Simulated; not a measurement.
# Run report: Mg32O31H (charge −1), geometry relaxation (part 1 of 2)

System: Mg32O31H (defect cell, 64 atoms in the cell, total charge −1).
Method: DFT, PBEsol, PAW, plane waves.

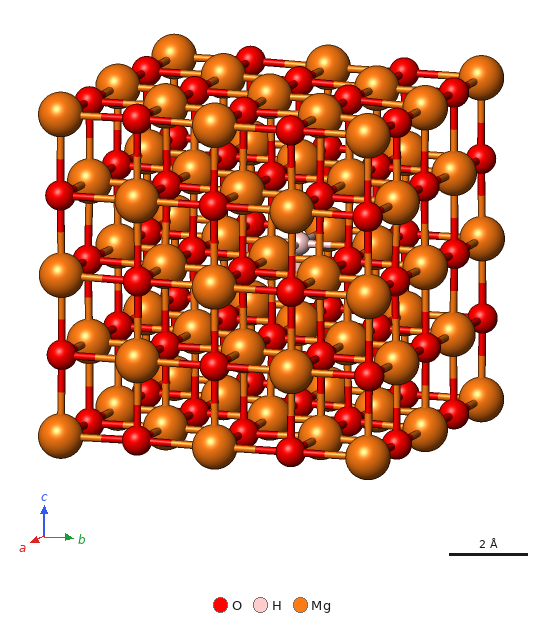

The structure as given in the input (ball-and-stick view of the cell of the calculation, seen slightly off an axis). Near neighbours in the crystal (not all of them lie inside the picture): O has 6 Mg at 2.04 to 2.18 Å; H has 6 Mg at 2.08 to 2.18 Å; Mg has 6 O at 2.04 to 2.17 Å; Mg has 1 H at 2.08 to 2.18 Å and 5 O at 2.04 to 2.18 Å.

### Results in brief

```json
{"quantity": "outcome", "value": "converged"}
{"quantity": "electrons treated", "value": "508"}
{"quantity": "free energy", "value": "−78664.5708 eV"}
{"quantity": "Fermi energy", "value": "12.884 eV"}
{"quantity": "largest force (length of the vector) at the end", "value": "0.013 eV/Å"}
{"quantity": "hardware", "value": "8 threads of Intel Xeon, 18 GiB of memory available, shared host"}
{"quantity": "wall time", "value": "39 s (CPU time 4.5 min)"}
{"quantity": "peak memory", "value": "1.4 GiB"}
```

### Remarks

The k-point mesh may be coarse for a cell of this size, so the results may not be converged.

### Input
```yaml
crystal:
  lattice:
    - [8.428808, 0.000000, 0.000000]
    - [0.000000, 8.428808, 0.000000]
    - [0.000000, 0.000000, 8.428808]
  atoms:
    - { symbol: O, position: [0.249579, 0.002412, 0.999641] }
    - { symbol: O, position: [0.254251, 0.006245, 0.499412] }
    - { symbol: O, position: [0.248237, 0.498614, 0.000998] }
    - { symbol: O, position: [0.749173, 0.000533, 0.995327] }
    - { symbol: O, position: [0.748833, 0.994501, 0.502405] }
    - { symbol: O, position: [0.750710, 0.503550, 0.996907] }
    - { symbol: O, position: [0.749573, 0.499300, 0.500301] }
    - { symbol: O, position: [0.001974, 0.248684, 0.003217] }
    - { symbol: O, position: [0.002031, 0.251615, 0.498075] }
    - { symbol: O, position: [0.001240, 0.748672, 0.000424] }
    - { symbol: O, position: [0.003880, 0.751657, 0.499002] }
    - { symbol: O, position: [0.495110, 0.249502, 0.998345] }
    - { symbol: O, position: [0.499329, 0.244112, 0.499921] }
    - { symbol: O, position: [0.495723, 0.750339, 0.005371] }
    - { symbol: O, position: [0.499647, 0.750317, 0.502633] }
    - { symbol: O, position: [0.995557, 0.001463, 0.251798] }
    - { symbol: O, position: [0.001401, 0.998810, 0.748498] }
    - { symbol: O, position: [0.000861, 0.500850, 0.251042] }
    - { symbol: O, position: [0.997651, 0.496929, 0.748539] }
    - { symbol: O, position: [0.501122, 0.003340, 0.251597] }
    - { symbol: O, position: [0.501905, 0.998990, 0.753522] }
    - { symbol: O, position: [0.502466, 0.504245, 0.248949] }
    - { symbol: O, position: [0.498108, 0.502417, 0.750169] }
    - { symbol: O, position: [0.250477, 0.254901, 0.247618] }
    - { symbol: O, position: [0.250053, 0.252842, 0.751458] }
    - { symbol: O, position: [0.255107, 0.754183, 0.251227] }
    - { symbol: O, position: [0.250579, 0.751685, 0.752140] }
    - { symbol: O, position: [0.752008, 0.249215, 0.252005] }
    - { symbol: O, position: [0.748106, 0.252397, 0.750657] }
    - { symbol: O, position: [0.748037, 0.754366, 0.252755] }
    - { symbol: O, position: [0.749210, 0.751093, 0.748921] }
    - { symbol: H, position: [0.254616, 0.500030, 0.498110] }
    - { symbol: Mg, position: [0.999313, 0.999238, 0.999959] }
    - { symbol: Mg, position: [0.999774, 0.001993, 0.500390] }
    - { symbol: Mg, position: [0.995233, 0.498807, 0.998659] }
    - { symbol: Mg, position: [0.995975, 0.498260, 0.496071] }
    - { symbol: Mg, position: [0.501599, 0.001884, 0.997621] }
    - { symbol: Mg, position: [0.497158, 0.000392, 0.500645] }
    - { symbol: Mg, position: [0.503071, 0.497084, 0.000288] }
    - { symbol: Mg, position: [0.504126, 0.501725, 0.499005] }
    - { symbol: Mg, position: [0.251170, 0.252746, 0.002027] }
    - { symbol: Mg, position: [0.248243, 0.253504, 0.496169] }
    - { symbol: Mg, position: [0.247722, 0.750859, 0.996300] }
    - { symbol: Mg, position: [0.255511, 0.747232, 0.502197] }
    - { symbol: Mg, position: [0.752387, 0.249753, 0.998498] }
    - { symbol: Mg, position: [0.754417, 0.247666, 0.500589] }
    - { symbol: Mg, position: [0.745957, 0.751752, 0.000465] }
    - { symbol: Mg, position: [0.753923, 0.749986, 0.499505] }
    - { symbol: Mg, position: [0.248487, 0.998571, 0.247972] }
    - { symbol: Mg, position: [0.254921, 0.004975, 0.750032] }
    - { symbol: Mg, position: [0.252827, 0.496968, 0.249690] }
    - { symbol: Mg, position: [0.249440, 0.498636, 0.751738] }
    - { symbol: Mg, position: [0.749093, 0.999872, 0.249498] }
    - { symbol: Mg, position: [0.752304, 0.002508, 0.748479] }
    - { symbol: Mg, position: [0.748682, 0.502113, 0.254062] }
    - { symbol: Mg, position: [0.747455, 0.498544, 0.745973] }
    - { symbol: Mg, position: [0.002220, 0.250529, 0.251866] }
    - { symbol: Mg, position: [0.999709, 0.248168, 0.748539] }
    - { symbol: Mg, position: [0.000390, 0.750656, 0.251034] }
    - { symbol: Mg, position: [0.000141, 0.752996, 0.749065] }
    - { symbol: Mg, position: [0.499928, 0.253103, 0.251923] }
    - { symbol: Mg, position: [0.501177, 0.249913, 0.748538] }
    - { symbol: Mg, position: [0.499677, 0.746820, 0.249730] }
    - { symbol: Mg, position: [0.495228, 0.754044, 0.752984] }
  symmetry: { detect: false }
kpoints:
  mp_grid: { grid: [1, 1, 1], shift: [0.25, 0.25, 0.25] }
hamiltonian:
  xc: pbesol
total_charge: -1
scf:
  occupations: { method: fermi_dirac, width: 0.01 }
relax:
  f_tol: 0.03
  max_steps: 80
  escape_saddle: false
  adjacent_minimum: "off"
output:
  forces: true
  eigenvalues: true
  populations: true
  charged_corrections: { epsilon: 9.8 }
```

Launched with:
```bash
dft run in.yaml --threads 8 --pin off --max-ram 17100MiB --runs-dir r --events-out ev --progress --plain
```

### Log
```
Pseudopotentials: kind: paw
Functional definition: PBEsol
  exchange = pbesol_x
  correlation = pbesol_c
Crystal: 64 atoms, lattice volume = 598.823 Å³
Basis set: ecut = 420 eV, 11753 PW (Γ), exchange–correlation on 120×120×120 points (8 copies of the dense FFT grid, shifted against one another)
Bands: 318, of which v1, the nominal top of the filled ones, is band 254 counted from 1 (253 counted from 0)
Symmetry: 1 space group operations
k-points: 1
Non-local potential: O, projectors of the file, l = 0: 2, l = 1: 2, l = 2: 1
Non-local potential: H, projectors of the file, l = 0: 2, l = 1: 1
Non-local potential: Mg, projectors of the file, l = 0: 3, l = 1: 2, l = 2: 1
PAW form: soft (Blöchl's): semilocal exchange-correlation on the pseudo side does not see the compensation charge
PAW frozen core: O, regenerated for the run's functional, and the local potential with it (the file was generated under x = pbe(κ = 0.804, μ = 0.2195149727645171), c = pbe(β = 0.06672455060314922))
PAW frozen core: Mg, regenerated for the run's functional, and the local potential with it (the file was generated under x = pbe(κ = 0.804, μ = 0.2195149727645171), c = pbe(β = 0.06672455060314922))
PAW one-centre angular grid: O, 110 points (default); XC on 64 Gauss nodes
PAW one-centre angular grid: H, 110 points (default); XC on 64 Gauss nodes
PAW one-centre angular grid: Mg, 110 points (default); XC on 64 Gauss nodes
Initial density: superposition of atomic densities (neutral atoms scaled as one to the charged cell's electrons: chi_scale 0, normalization atom), corrected by the library's trained network
Initial wavefunctions: pseudopotential atomic-orbital guess
Functional: x = pbesol(κ = 0.804, μ = 0.12345679012345678), c = pbesol(β = 0.046)
SCF iter   1: F=—  HF=-78664.195878 eV  |F-HF|=—  |Δ(HF+E_count)|=         —  Δρ=2.13e-2  dr2=3.09e0  ethr=1.77e-3  ⟨swp⟩=5.0  Hψ=1261  notcnv=0  defer=44
preconditioner: auto → Resta (q_TF=auto, 2.655 Å⁻¹)  ε∞=3.4  [insulator: Δε(μ)=0.267 eV  Ē_g=15.429 eV  σ=0.010 eV  W_gap=1.00  n_scr=178 (ndim 8)  ℏωp=24.1 eV  f_vac=0.000  D(μ)=0.00/eV (n_scr^D=0)  ε∞_Penn≈3.4]
SCF iter   2: F=—  HF=-78663.519009 eV  |F-HF|=—  |Δ(HF+E_count)|=   6.77e-1  Δρ=7.12e-3  dr2=3.27e-1  ethr=6.08e-4  ⟨swp⟩=2.0  Hψ=375  notcnv=0  defer=55
SCF iter   3: F=—  HF=-78663.446718 eV  |F-HF|=—  |Δ(HF+E_count)|=   7.23e-2  Δρ=1.99e-3  dr2=2.17e-2  ethr=6.44e-5  ⟨swp⟩=2.0  Hψ=367  notcnv=0  defer=55
SCF iter   4: F=—  HF=-78663.437515 eV  |F-HF|=—  |Δ(HF+E_count)|=   9.20e-3  Δρ=4.39e-4  dr2=1.41e-3  ethr=4.27e-6  ⟨swp⟩=2.0  Hψ=367  notcnv=0  defer=55
SCF iter   5: F=—  HF=-78663.437168 eV  |F-HF|=—  |Δ(HF+E_count)|=   3.47e-4  Δρ=1.08e-4  dr2=1.01e-4  ethr=2.77e-7  ⟨swp⟩=2.0  Hψ=438  notcnv=0  defer=55
SCF iter   6: F=-78663.437140 eV  HF=-78663.437146 eV  |F-HF|=6.24e-6  |Δ(HF+E_count)|=   2.17e-5  Δρ=3.51e-5  dr2=7.62e-6  ethr=4.43e-9  ⟨swp⟩=12.0  Hψ=2073  notcnv=0
SCF 1 converged in 6 iterations: F = -78663.437140 eV  dr2 = 7.62e-6
  greatest PAW one-centre occupation: 1.000 electrons in one spin orbital (limit 2), on the Mg atom at site 40 (counted from 0), in its partial waves of l = 0
relax step   1: F+E_penalty+E_count = -78663.43714012 eV  Δ(F+E_penalty+E_count) = +0.000e0 eV  max|allowed force component| = 1.136e0 eV/Å  Δτ_max = 0.0000 Å  (6 SCF iters, dr2 threshold 2.25e-5 eV, accepted)
Initial density: handed on by an earlier stage of this run
Initial wavefunctions: those handed on with the density
iter 1 solved again at ethr=2.53e-5 eV; its pass at ethr=3.10e-3 eV (dr2=1.29e-1 eV) is discarded
SCF iter   1: F=—  HF=-78663.949643 eV  |F-HF|=—  |Δ(HF+E_count)|=         —  Δρ=5.65e-3  dr2=1.10e-1  ethr=2.53e-5  ⟨swp⟩=1.0  Hψ=956  notcnv=0  defer=55
preconditioner: auto → Resta (q_TF=auto, 2.655 Å⁻¹)  ε∞=3.4  [insulator: Δε(μ)=0.724 eV  Ē_g=15.573 eV  σ=0.010 eV  W_gap=1.00  n_scr=178 (ndim 8)  ℏωp=24.1 eV  f_vac=0.000  D(μ)=0.00/eV (n_scr^D=0)  ε∞_Penn≈3.4]
SCF iter   2: F=—  HF=-78663.934188 eV  |F-HF|=—  |Δ(HF+E_count)|=   1.55e-2  Δρ=3.00e-3  dr2=2.49e-2  ethr=2.17e-5  ⟨swp⟩=2.0  Hψ=273  notcnv=0  defer=55
SCF iter   3: F=—  HF=-78663.925174 eV  |F-HF|=—  |Δ(HF+E_count)|=   9.01e-3  Δρ=4.10e-4  dr2=6.67e-4  ethr=4.89e-6  ⟨swp⟩=2.0  Hψ=494  notcnv=0  defer=55
iter 4 did not close the SCF: its close was put off for the readings that it lacked (scf_convergence_deferred on its scf_iter line)
SCF iter   4: F=-78663.925251 eV  HF=-78663.925261 eV  |F-HF|=1.09e-5  |Δ(HF+E_count)|=   8.72e-5  Δρ=8.26e-5  dr2=4.31e-5  ethr=1.31e-7  ⟨swp⟩=2.0  Hψ=485  notcnv=0  defer=55
iter 5 did not close the SCF: its close was put off for the readings that it lacked (scf_convergence_deferred on its scf_iter line)
SCF iter   5: F=-78663.925264 eV  HF=-78663.925264 eV  |F-HF|=7.56e-7  |Δ(HF+E_count)|=   3.02e-6  Δρ=1.78e-5  dr2=1.84e-6  ethr=8.48e-9  ⟨swp⟩=2.0  Hψ=484  notcnv=0  defer=55
SCF iter   6: F=-78663.925264 eV  HF=-78663.925264 eV  |F-HF|=5.64e-8  |Δ(HF+E_count)|=   2.30e-7  Δρ=4.20e-6  dr2=1.12e-7  ethr=3.62e-10  ⟨swp⟩=7.0  Hψ=1220  notcnv=0
SCF 2 converged in 6 iterations: F = -78663.925264 eV  dr2 = 1.12e-7
relax step   2: F+E_penalty+E_count = -78663.92526421 eV  Δ(F+E_penalty+E_count) = -4.881e-1 eV  max|allowed force component| = 4.706e-1 eV/Å  Δτ_max = 0.0644 Å  (6 SCF iters, dr2 threshold 8.07e-5 eV, accepted)
SCF iter   1: F=—  HF=-78664.137536 eV  |F-HF|=—  |Δ(HF+E_count)|=         —  Δρ=4.42e-3  dr2=1.32e-1  ethr=1.26e-4  ⟨swp⟩=5.0  Hψ=631  notcnv=0  defer=55
preconditioner: auto → Resta (q_TF=auto, 2.655 Å⁻¹)  ε∞=3.4  [insulator: Δε(μ)=0.789 eV  Ē_g=15.578 eV  σ=0.010 eV  W_gap=1.00  n_scr=178 (ndim 8)  ℏωp=24.1 eV  f_vac=0.000  D(μ)=0.00/eV (n_scr^D=0)  ε∞_Penn≈3.4]
relax step   3: F+E_penalty+E_count = -78664.09906657 eV  Δ(F+E_penalty+E_count) = -1.738e-1 eV  max|allowed force component| = 1.096e-1 eV/Å  Δτ_max = 0.0716 Å  (6 SCF iters, dr2 threshold 1.38e-5 eV, accepted)
preconditioner: auto → Resta (q_TF=auto, 2.655 Å⁻¹)  ε∞=3.4  [insulator: Δε(μ)=0.806 eV  Ē_g=15.577 eV  σ=0.010 eV  W_gap=1.00  n_scr=178 (ndim 8)  ℏωp=24.1 eV  f_vac=0.000  D(μ)=0.00/eV (n_scr^D=0)  ε∞_Penn≈3.4]
relax step   4: F+E_penalty+E_count = -78664.10791169 eV  Δ(F+E_penalty+E_count) = -8.845e-3 eV  max|allowed force component| = 6.483e-2 eV/Å  Δτ_max = 0.0446 Å  (6 SCF iters, accepted)
preconditioner: auto → Resta (q_TF=auto, 2.655 Å⁻¹)  ε∞=3.4  [insulator: Δε(μ)=0.817 eV  Ē_g=15.576 eV  σ=0.010 eV  W_gap=1.00  n_scr=178 (ndim 8)  ℏωp=24.1 eV  f_vac=0.000  D(μ)=0.00/eV (n_scr^D=0)  ε∞_Penn≈3.4]
relax step   5: F+E_penalty+E_count = -78664.11319949 eV  Δ(F+E_penalty+E_count) = -5.288e-3 eV  max|allowed force component| = 7.496e-2 eV/Å  Δτ_max = 0.0589 Å  (6 SCF iters, accepted)
preconditioner: auto → Resta (q_TF=auto, 2.655 Å⁻¹)  ε∞=3.4  [insulator: Δε(μ)=0.942 eV  Ē_g=15.580 eV  σ=0.010 eV  W_gap=1.00  n_scr=178 (ndim 8)  ℏωp=24.1 eV  f_vac=0.000  D(μ)=0.00/eV (n_scr^D=0)  ε∞_Penn≈3.4]
relax step   6: F+E_penalty+E_count = -78664.13385312 eV  Δ(F+E_penalty+E_count) = -2.065e-2 eV  max|allowed force component| = 1.851e-1 eV/Å  Δτ_max = 0.1986 Å  (6 SCF iters, dr2 threshold 1.96e-6 eV, accepted)
preconditioner: auto → Resta (q_TF=auto, 2.655 Å⁻¹)  ε∞=3.4  [insulator: Δε(μ)=1.006 eV  Ē_g=15.584 eV  σ=0.010 eV  W_gap=1.00  n_scr=178 (ndim 8)  ℏωp=24.1 eV  f_vac=0.000  D(μ)=0.00/eV (n_scr^D=0)  ε∞_Penn≈3.4]
relax step   7: F+E_penalty+E_count = -78664.18402358 eV  Δ(F+E_penalty+E_count) = -5.017e-2 eV  max|allowed force component| = 3.250e-1 eV/Å  Δτ_max = 0.1950 Å  (6 SCF iters, dr2 threshold 3.43e-5 eV, accepted)
preconditioner: auto → Resta (q_TF=auto, 2.655 Å⁻¹)  ε∞=3.4  [insulator: Δε(μ)=1.154 eV  Ē_g=15.593 eV  σ=0.010 eV  W_gap=1.00  n_scr=178 (ndim 8)  ℏωp=24.1 eV  f_vac=0.000  D(μ)=0.00/eV (n_scr^D=0)  ε∞_Penn≈3.4]
relax step   8: F+E_penalty+E_count = -78664.27474740 eV  Δ(F+E_penalty+E_count) = -9.072e-2 eV  max|allowed force component| = 4.268e-1 eV/Å  Δτ_max = 0.1949 Å  (6 SCF iters, dr2 threshold 1.00e-4 eV, accepted)
preconditioner: auto → Resta (q_TF=auto, 2.655 Å⁻¹)  ε∞=3.4  [insulator: Δε(μ)=1.342 eV  Ē_g=15.601 eV  σ=0.010 eV  W_gap=1.00  n_scr=178 (ndim 8)  ℏωp=24.1 eV  f_vac=0.000  D(μ)=0.00/eV (n_scr^D=0)  ε∞_Penn≈3.4]
relax step   9: F+E_penalty+E_count = -78664.37455940 eV  Δ(F+E_penalty+E_count) = -9.981e-2 eV  max|allowed force component| = 5.009e-1 eV/Å  Δτ_max = 0.1963 Å  (6 SCF iters, dr2 threshold 1.00e-4 eV, accepted)
preconditioner: auto → Resta (q_TF=auto, 2.655 Å⁻¹)  ε∞=3.4  [insulator: Δε(μ)=1.963 eV  Ē_g=15.593 eV  σ=0.010 eV  W_gap=1.00  n_scr=178 (ndim 8)  ℏωp=24.1 eV  f_vac=0.000  D(μ)=0.00/eV (n_scr^D=0)  ε∞_Penn≈3.4]
relax step  10: F+E_penalty+E_count = -78664.53714449 eV  Δ(F+E_penalty+E_count) = -1.626e-1 eV  max|allowed force component| = 1.465e-1 eV/Å  Δτ_max = 0.1958 Å  (6 SCF iters, dr2 threshold 1.00e-4 eV, accepted)
preconditioner: auto → Resta (q_TF=auto, 2.655 Å⁻¹)  ε∞=3.4  [insulator: Δε(μ)=1.560 eV  Ē_g=15.603 eV  σ=0.010 eV  W_gap=1.00  n_scr=178 (ndim 8)  ℏωp=24.1 eV  f_vac=0.000  D(μ)=0.00/eV (n_scr^D=0)  ε∞_Penn≈3.4]
relax step  11: F+E_penalty+E_count = -78664.54989300 eV  Δ(F+E_penalty+E_count) = -1.275e-2 eV  max|allowed force component| = 1.543e-1 eV/Å  Δτ_max = 0.0306 Å  (6 SCF iters, dr2 threshold 1.83e-6 eV, accepted)
preconditioner: auto → Resta (q_TF=auto, 2.655 Å⁻¹)  ε∞=3.4  [insulator: Δε(μ)=1.650 eV  Ē_g=15.603 eV  σ=0.010 eV  W_gap=1.00  n_scr=178 (ndim 8)  ℏωp=24.1 eV  f_vac=0.000  D(μ)=0.00/eV (n_scr^D=0)  ε∞_Penn≈3.4]
relax step  12: F+E_penalty+E_count = -78664.55763415 eV  Δ(F+E_penalty+E_count) = -7.741e-3 eV  max|allowed force component| = 1.485e-1 eV/Å  Δτ_max = 0.0532 Å  (6 SCF iters, dr2 threshold 2.03e-6 eV, accepted)
preconditioner: auto → Resta (q_TF=auto, 2.655 Å⁻¹)  ε∞=3.4  [insulator: Δε(μ)=1.802 eV  Ē_g=15.602 eV  σ=0.010 eV  W_gap=1.00  n_scr=178 (ndim 8)  ℏωp=24.1 eV  f_vac=0.000  D(μ)=0.00/eV (n_scr^D=0)  ε∞_Penn≈3.4]
  greatest PAW one-centre occupation: 1.000 electrons in one spin orbital (limit 2), on the Mg atom at site 47 (counted from 0), in its partial waves of l = 0
relax step  13: F+E_penalty+E_count = -78664.56507297 eV  Δ(F+E_penalty+E_count) = -7.439e-3 eV  max|allowed force component| = 1.628e-1 eV/Å  Δτ_max = 0.1291 Å  (6 SCF iters, dr2 threshold 2.04e-5 eV, accepted)
SCF iter   1: F=—  HF=-78664.582669 eV  |F-HF|=—  |Δ(HF+E_count)|=         —  Δρ=2.14e-3  dr2=2.45e-2  ethr=4.50e-5  ⟨swp⟩=3.0  Hψ=505  notcnv=0  defer=57
preconditioner: auto → Resta (q_TF=auto, 2.655 Å⁻¹)  ε∞=3.4  [insulator: Δε(μ)=1.853 eV  Ē_g=15.599 eV  σ=0.010 eV  W_gap=1.00  n_scr=178 (ndim 8)  ℏωp=24.1 eV  f_vac=0.000  D(μ)=0.00/eV (n_scr^D=0)  ε∞_Penn≈3.4]
SCF iter   2: F=—  HF=-78664.577824 eV  |F-HF|=—  |Δ(HF+E_count)|=   4.85e-3  Δρ=1.13e-3  dr2=7.05e-3  ethr=4.83e-6  ⟨swp⟩=2.0  Hψ=375  notcnv=0  defer=57
SCF iter   3: F=—  HF=-78664.569473 eV  |F-HF|=—  |Δ(HF+E_count)|=   8.35e-3  Δρ=9.41e-5  dr2=5.88e-5  ethr=1.39e-6  ⟨swp⟩=2.0  Hψ=481  notcnv=0  defer=57
iter 4 did not close the SCF: its close was put off for the readings that it lacked (scf_convergence_deferred on its scf_iter line)
SCF iter   4: F=-78664.569463 eV  HF=-78664.569465 eV  |F-HF|=1.56e-6  |Δ(HF+E_count)|=   8.11e-6  Δρ=2.49e-5  dr2=3.59e-6  ethr=1.16e-8  ⟨swp⟩=2.0  Hψ=481  notcnv=0  defer=57
iter 5 did not close the SCF: its close was put off for the readings that it lacked (scf_convergence_deferred on its scf_iter line)
SCF iter   5: F=-78664.569464 eV  HF=-78664.569464 eV  |F-HF|=1.97e-7  |Δ(HF+E_count)|=   8.41e-7  Δρ=6.75e-6  dr2=2.73e-7  ethr=7.06e-10  ⟨swp⟩=2.0  Hψ=483  notcnv=0  defer=57
SCF iter   6: F=-78664.569464 eV  HF=-78664.569464 eV  |F-HF|=7.01e-9  |Δ(HF+E_count)|=   5.34e-8  Δρ=1.55e-6  dr2=1.52e-8  ethr=5.38e-11  ⟨swp⟩=7.0  Hψ=1251  notcnv=0
SCF 14 converged in 6 iterations: F = -78664.569464 eV  dr2 = 1.52e-8
relax step  14: F+E_penalty+E_count = -78664.56946397 eV  Δ(F+E_penalty+E_count) = -4.391e-3 eV  max|allowed force component| = 5.595e-2 eV/Å  Δτ_max = 0.0495 Å  (6 SCF iters, dr2 threshold 2.45e-5 eV, accepted)
SCF iter   1: F=—  HF=-78664.578123 eV  |F-HF|=—  |Δ(HF+E_count)|=         —  Δρ=7.67e-4  dr2=3.20e-3  ethr=6.16e-6  ⟨swp⟩=3.0  Hψ=506  notcnv=0  defer=57
preconditioner: auto → Resta (q_TF=auto, 2.655 Å⁻¹)  ε∞=3.4  [insulator: Δε(μ)=1.828 eV  Ē_g=15.598 eV  σ=0.010 eV  W_gap=1.00  n_scr=178 (ndim 8)  ℏωp=24.1 eV  f_vac=0.000  D(μ)=0.00/eV (n_scr^D=0)  ε∞_Penn≈3.4]
SCF iter   2: F=—  HF=-78664.577456 eV  |F-HF|=—  |Δ(HF+E_count)|=   6.67e-4  Δρ=4.05e-4  dr2=8.98e-4  ethr=6.31e-7  ⟨swp⟩=2.0  Hψ=368  notcnv=0  defer=57
SCF iter   3: F=—  HF=-78664.577194 eV  |F-HF|=—  |Δ(HF+E_count)|=   2.62e-4  Δρ=2.97e-5  dr2=5.51e-6  ethr=1.77e-7  ⟨swp⟩=2.0  Hψ=484  notcnv=0  defer=57
SCF iter   4: F=—  HF=-78664.570779 eV  |F-HF|=—  |Δ(HF+E_count)|=   6.42e-3  Δρ=1.58e-5  dr2=6.42e-7  ethr=1.08e-9  ⟨swp⟩=2.0  Hψ=515  notcnv=0  defer=57
iter 5 did not close the SCF: its close was put off for the readings that it lacked (scf_convergence_deferred on its scf_iter line)
SCF iter   5: F=-78664.570779 eV  HF=-78664.570779 eV  |F-HF|=8.64e-9  |Δ(HF+E_count)|=   2.62e-7  Δρ=3.95e-6  dr2=5.83e-8  ethr=1.26e-10  ⟨swp⟩=2.0  Hψ=515  notcnv=0  defer=57
SCF iter   6: F=-78664.570779 eV  HF=-78664.570779 eV  |F-HF|=1.41e-9  |Δ(HF+E_count)|=   2.10e-8  Δρ=6.97e-7  dr2=2.33e-9  ethr=1.15e-11  ⟨swp⟩=7.0  Hψ=1222  notcnv=0
SCF 15 converged in 6 iterations: F = -78664.570779 eV  dr2 = 2.33e-9
  greatest PAW one-centre occupation: 1.000 electrons in one spin orbital (limit 2), on the Mg atom at site 49 (counted from 0), in its partial waves of l = 0
relax step  15: F+E_penalty+E_count = -78664.57077879 eV  Δ(F+E_penalty+E_count) = -1.315e-3 eV  max|allowed force component| = 8.146e-3 eV/Å  Δτ_max = 0.0183 Å  (6 SCF iters, accepted)
```
